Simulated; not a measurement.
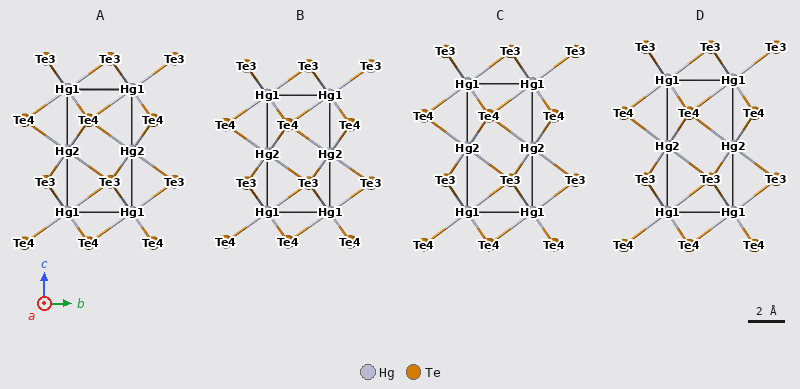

4 geometries from one relaxation of crystalline HgTe (built on the NiAs type), in shuffled order. A ball-and-stick model of the cell of the calculation, seen along the a axis.

Method: DFT, PBE, plane waves, PAW. Settings: plane-wave cutoff 420 eV; k-point mesh 6 × 6 × 4; occupations fermi dirac; smearing width 0.02 eV; no spin polarisation; cell and atoms relaxed; force threshold 0.005 eV/Å.

### Put them in the order of the run, from the start to the converged end.

B, A, C, D. They are steps 0, 1, 2, 9, at +288 meV per atom, +64.4 meV per atom, +9.1 meV per atom relative to the last. The atoms keep their places relative to the cell (all moves are under 0.005 Å). Cell: a = b 4.060 → 4.261 Å (+5.0 %), c 6.618 → 7.470 Å (+12.9 %). Volume +24.4 %. Near-neighbour distances that change, for instance: Hg1–Te3 2.869 → 3.089 Å. Bond angles that change, for instance: Hg1–Te3–Hg2 70.4° → 74.4°, Te3–Hg1–Te4 89.9° → 92.8°, Te3–Hg1–Te3 90.1° → 87.2°. The space group stays P6_3/mmc (No. 194). Over 7 accepted moves (9 points after the start) the energy falls by 288 meV per atom. All forces vanish by symmetry, so only the cell relaxes. Pressure: 18.65 GPa at the start and 0.00 GPa at the end. At 2 points the geometry stayed and the basis and grid were re-selected for the new cell (energy shift of 2.4 meV per atom at most each time). The run took of the order of 90 core-seconds on a shared host.
